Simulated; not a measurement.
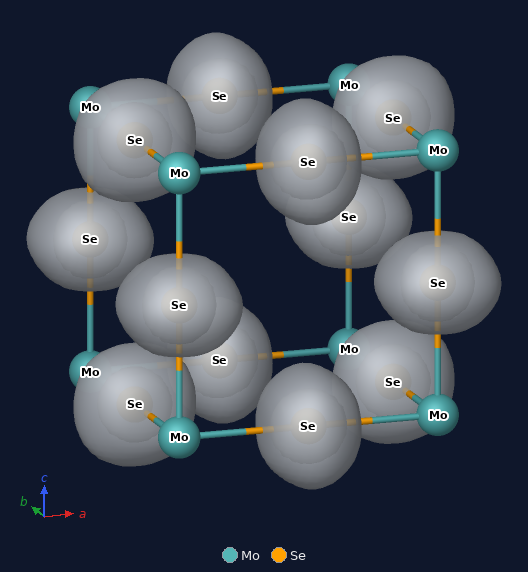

*MoSe3. Isosurface of the ELF at 0.75 (grey), seen slightly off an axis. Core shells and regions of very low density are left out. Sticks mark near contacts.*

Space group Pm-3m; a structure generated by program, which may or may not match a known phase; computed without spin polarisation.

All numbers below come from an electronic-structure code, DFT PBE, scalar-relativistic, plane waves, PAW.

Where are the electrons localised?

The surface consists of three regions wrapped around Se (the valence shell of each), counted in one cell of 4 atoms. Any copies at cell faces, edges or corners count once.

Values along some short contacts:
Mo–Se (2.47 Å): the ELF is about 0.40 at the midpoint.

Does the calculation give a band gap?

It has no gap at the Fermi level in this calculation; for some compounds with open d or f shells that is a failure of the functional, or of the magnetic order tried, and not a property.

Timing: the PBE cell relaxation behind this (4 atoms in its input) took 12 s on one thread of AMD EPYC 9R45 (Zen 5), with a peak memory of 0.55 GiB. The host was shared, so the time is rough. The program was a development build.
